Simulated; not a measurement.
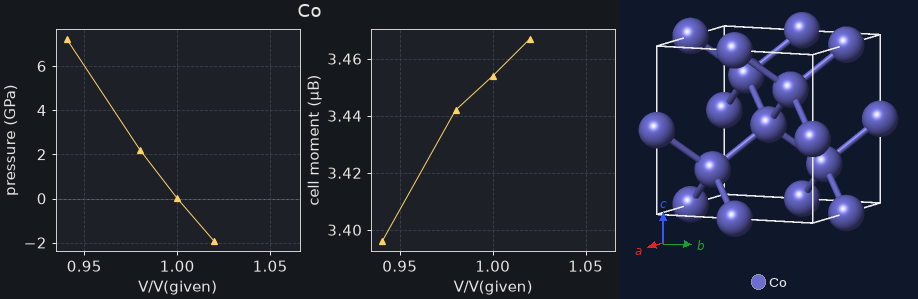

Plotted: pressure and cell moment against V/V(given) for Co, space group Fd-3m (No. 227). The conventional cell is drawn beside the plot.

Structure:
```xyz
2
Lattice="0.0000 2.5393 2.5393 2.5393 0.0000 2.5393 2.5393 2.5393 0.0000" Properties=species:S:1:pos:R:3 pbc="T T T"
Co    0.0000    0.0000    0.0000
Co    1.2696    1.2696    1.2696
```

Method: periodic Kohn-Sham DFT of a crystal at fixed atoms, scaled to the stated factor times the given cell; pressure positive in compression. Level: PBE, collinear spin. The state reached is ferromagnetic.

method frozen-core PAW; relativity scalar; k mesh 12×12×12; occupations Fermi–Dirac; smearing width 0.05 eV; wave cutoff 420 eV; PAW set soft_2.

V(given) is 16.37 Å³/atom.

The point at V/V(given) 1.060 is left out of the plot. What does the calculation give there?

| V/V(given) | pressure (GPa) | cell moment (μB) |
| --- | --- | --- |
| 1.060 | −5.2 | 3.501 |

Limits of the calculation: the moment on Co can depend on the start.

Run times: 5 timed runs behind this (inputs of 2 atoms) needed 8.7 to 38 s of wall time each (median 9.7 s), on one thread (processor not recorded). Launch command: `dft run input.yaml --threads 1 --pin off --max-ram 3072MiB --backend cpu --events-out ev --progress --plain --runs-dir out`. The program was a development build.
